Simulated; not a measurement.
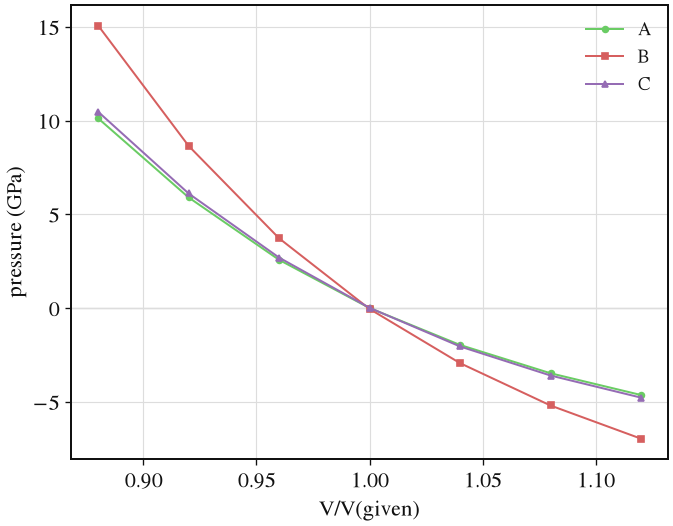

The picture above shows the pressure against V/V(given), with one curve for each functional, for Pd (space group Fd-3m). The labels are replaced by letters. In alphabetical order the cases are: BLYP; PBEsol; revPBE.

Method: plane-wave DFT, scalar-relativistic PAW made under PBE with cores redone for the functional, no dispersion; the given relaxed cell is scaled uniformly, energy at zero smearing counts from the unscaled cell, pressure at the given Fermi-Dirac smearing is positive in compression. All runs: spin-polarised.

- wave cutoff: 420 eV
- smearing width: 0.05 eV

**Which letter stands for which functional?**

A: BLYP; B: PBEsol; C: revPBE.

Note: search for a lower magnetic state is off.

Time and hardware: 21 timed runs behind this (inputs of 2 atoms) took 3.6 to 8.5 s of wall time each (median 4.5 s), on 2 threads (processor not recorded). The program was a development build.
